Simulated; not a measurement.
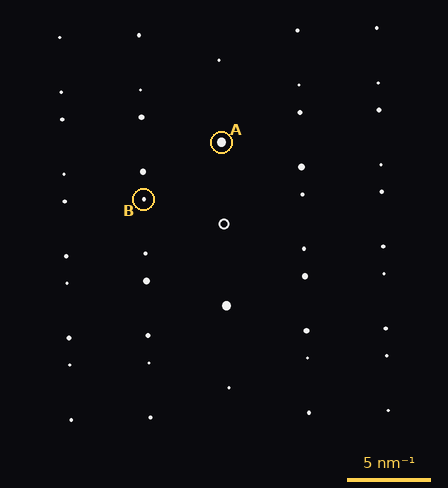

The pattern is a kinematic simulation for 80 kV electrons (no multiple scattering; isotropic B = 0.8 Å²). Two individuals of a reflection twin are superposed (a geometric construction: whether this twin forms is not tested; the second individual is smaller and so fainter). Crystal: B4C, space group C2/c (No. 15), a = 4.19 Å, b = 7.80 Å, c = 4.28 Å, β = 108.96°, zone axis [010]. Structure: the geometry relaxed with the program, DFT PBE, scalar-relativistic, plane waves, PAW; the starting structure was generated, so it need not be a known form of this composition.

| atom | site | symmetry | x | y | z |
| --- | --- | --- | --- | --- | --- |
| B | 8f | 1 | 0.1773 | 0.5144 | 0.1846 |
| B | 8f | 1 | 0.6467 | 0.6835 | 0.6475 |
| C | 4e | 2 | 0.5000 | 0.6666 | 0.2500 |

In the first individual spot A is 0 0 -2 and spot B is -2 0 0.

Question: Find the twin plane.

Answer: (001). The spot positions of the combined pattern are mirror-symmetric about the row through 0 0 2 (d = 2.025 Å), which both individuals share, while a single individual has only symmetry 2 without that mirror line. Friedel's law adds a mirror line at right angles, along which no low-index reflection lies.

Question: Which other reflections coincide?

Answer: Within the frame only the reflections of the common row coincide.

Time and hardware: the PBE cell relaxation behind this (10 atoms in its input) took 5.5 min of wall time on one thread (processor not recorded). Launch command: `dft run input.yaml --threads 1 --pin off --max-ram 2560MiB --backend cpu --events-out ev --progress --plain --runs-dir out`. The program was a development build.
